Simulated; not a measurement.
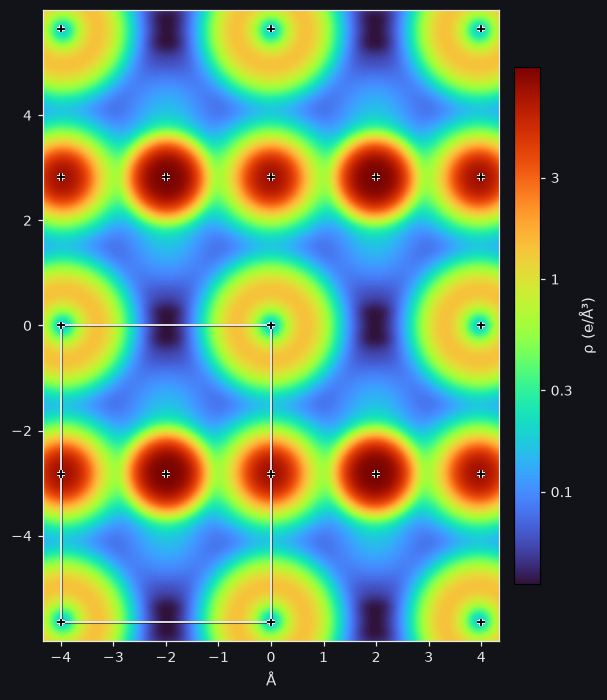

The valence pseudo-density on a plane through atoms (crosses mark nuclei in the plane).

All numbers below come from an electronic-structure code, DFT, r2SCAN with spin-orbit coupling, plane waves, PAW.

Candidates:
A. BaTiO3, a = 3.99 Å, b = 3.99 Å, c = 3.99 Å, α = 90.00°, β = 90.00°, γ = 90.00°. Space group Pm-3m; started from the cubic perovskite prototype, which need not be the ambient phase.
B. BaO, a = 3.84 Å, b = 3.84 Å, c = 9.77 Å, α = 90.00°, β = 90.00°, γ = 120.00°. Space group R-3m; started from the rocksalt prototype, which need not be the ambient phase; changed on purpose from its base cell (epitaxial 111 strain -2.0%).

> Which system is this?

Candidate A: BaTiO3 on the (011) plane of the conventional cell, which holds Ba, Ti and O. Ti–O (2.00 Å): ρ is about 0.63 e/Å³ halfway. Ba–O (2.82 Å): the density is about 0.19 e/Å³ at the midpoint.

Run times: of two timed runs behind this (inputs of 2 to 5 atoms), the shorter took 8.5 s of wall time and the longer 12 s, on one NVIDIA H100 GPU, with 2 threads of AMD EPYC 7R13 (Zen 3). The hosts were shared, and the program was a development build.
